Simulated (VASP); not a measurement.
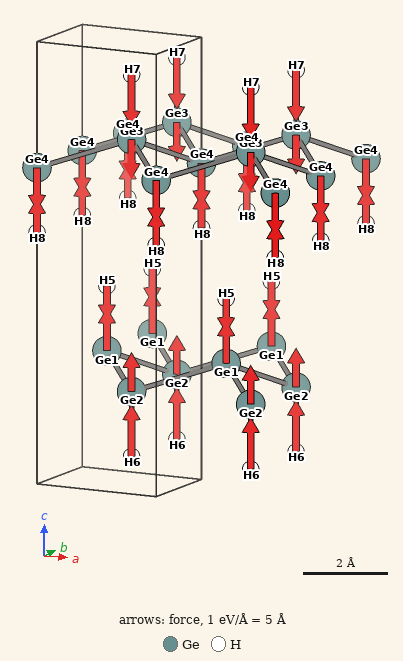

Starting geometry of solid GeH (a generated structure, set up in P-3m1) with the computed forces as red arrows. A ball-and-stick model of the cell of the calculation, repeated 2 × 2 × 1 with one cell outlined, seen slightly off an axis.

The run lets cell and atoms move.

These are results of VASP, Kohn-Sham DFT of a periodic cell, PBE with D3(BJ), VASP PAW PBE potentials, recommended, not measurements.

Input file:
```
PREC     = Accurate       # precision mode
ENCUT    = 600            # plane-wave cutoff, eV
EDIFF    = 1E-7           # SCF threshold, eV
ISMEAR   = 0              # smearing method
SIGMA    = 0.05           # smearing width, eV
LREAL    = False          # projectors in reciprocal space
LASPH    = True           # aspherical terms in the spheres
NELM     = 60             # most SCF steps
ALGO     = Normal         # electronic algorithm
ISIF     = 3              # what is computed and relaxed
LWAVE    = False          # write WAVECAR
LCHARG   = False          # write CHGCAR
GGA      = PE             # functional
IVDW     = 12             # dispersion correction
IBRION   = 2              # ionic algorithm
NSW      = 60             # ionic steps
EDIFFG   = -0.02          # ionic threshold
```

Launched with:
```bash
cat potpaw_PBE.64/Ge_d/POTCAR potpaw_PBE.64/H/POTCAR > POTCAR
mpirun -np 1 vasp_std > vasp.out
```

Is this structure relaxed? If not, where do the atoms go?

It isn't relaxed: the largest force vector, on H atoms, is 0.25 eV/Å. The final displacements follow the starting forces only in part (cosine between the two patterns 0.58). After 53 geometry steps the energy has fallen by 0.112 eV per cell of the calculation. Largest force component: 0.25 eV/Å at the start, 0.02 eV/Å at the end. The pressure goes from −0.13 to −0.09 GPa. The largest moves relative to the cell, 0.34 Å, are those of Ge1, Ge2, Ge3, Ge4, H5 and H8. Ge2 goes along +c. By element the largest moves are Ge 0.34 Å, H 0.33 Å. The volume changes by −1.0 %, with a = b 4.050 → 4.053 Å (+0.1 %), c 10.600 → 10.481 Å (−1.1 %). Near-neighbour distances that change, for instance: Ge1–H5 1.560 → 1.542 Å, Ge2–H6 1.560 → 1.551 Å. The space group stays P-3m1 (No. 164).

Timing: the PBE+D3(BJ) cell relaxation behind this (8 atoms in its input) took 85 min (wall time) on one MPI rank of Intel Xeon 6975P-C (Granite Rapids). The host was shared with other jobs.
